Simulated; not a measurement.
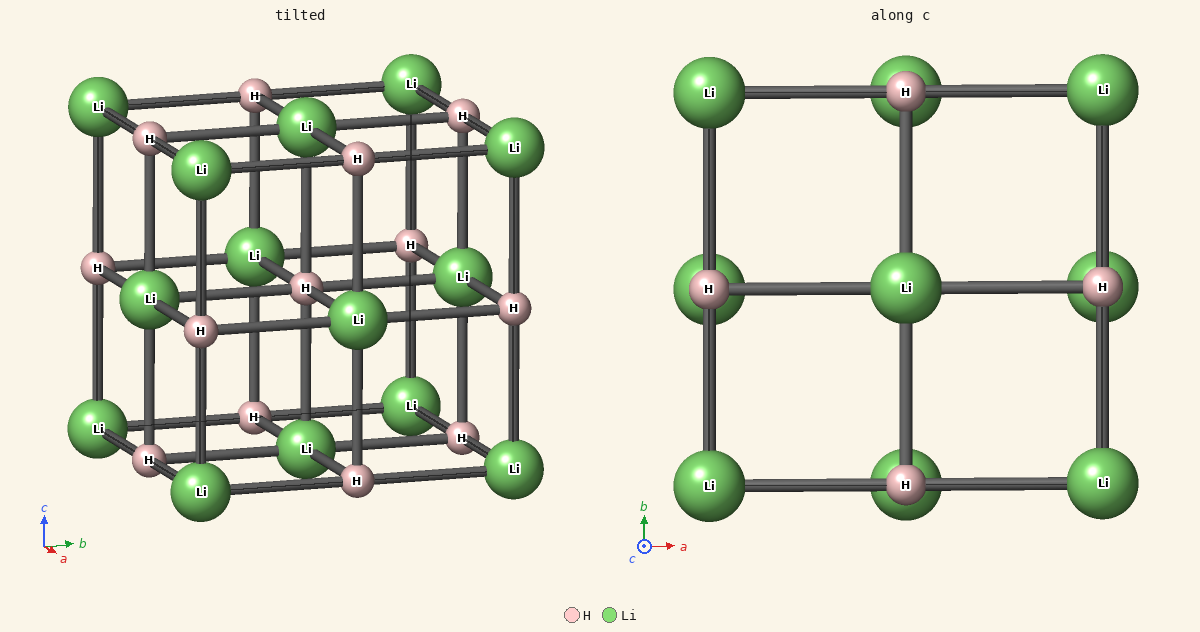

An orthographic ball-and-stick view of the structure, slightly off an axis and along the c axis. The wireframe shows the drawn cell (a repeat of the simulation cell).

LiH, a = 3.980 Å, b = 3.980 Å, c = 3.980 Å, α = 89.61°, β = 89.61°, γ = 89.61°. Strictly the space group is R-3m (No. 166, within 0.01 Å). It is a distorted form of a face-centred cubic structure, space group Fm-3m (No. 225) within 0.25 Å: rock salt (NaCl type). The starting point was a structure type filled with these elements by a generator (whether the compound takes this form wasn't checked). The cell was then strained or its atoms displaced on purpose. A calculation with the program used it as input.

This one geometry was computed with an electronic-structure code (DFT, plane waves, PAW) at three levels of theory: PBE, r2SCAN and HSE06. It was relaxed with r2SCAN and then strained.

Q: How does the band gap change with the level of theory?

A: PBE: a gap of 2.97 eV, direct; r2SCAN: a gap of 3.62 eV, direct; HSE06: a gap of 3.96 eV, direct.

Q: Collect the results in a table.

A:
| level | cutoff (eV) | k-mesh of the run's cell | gap (eV) | pressure (GPa) |
| --- | --- | --- | --- | --- |
| PBE | 420 | 10×10×10 | 2.97 | 0.8 |
| r2SCAN | 500 | 10×10×10 | 3.62 | 0.7 |
| HSE06 | 420 | 8×8×8 | 3.96 | 0.2 |

Gaps are taken on the k-mesh or band path of each run.

Wall-clock times with 2 atoms in the input: PBE single point, 0.52 s; r2SCAN single point, 0.95 s; HSE06 single point, 10 s. They ran on 4 threads of Arm Neoverse V1. Launch command: `dft run input.yaml --threads 4 --pin off --max-ram 4608MiB --backend cpu --events-out ev --progress --plain --runs-dir out`. The times give a sense of scale, and aren't a controlled comparison. The hosts were shared, so the times are rough. The program was a development build.
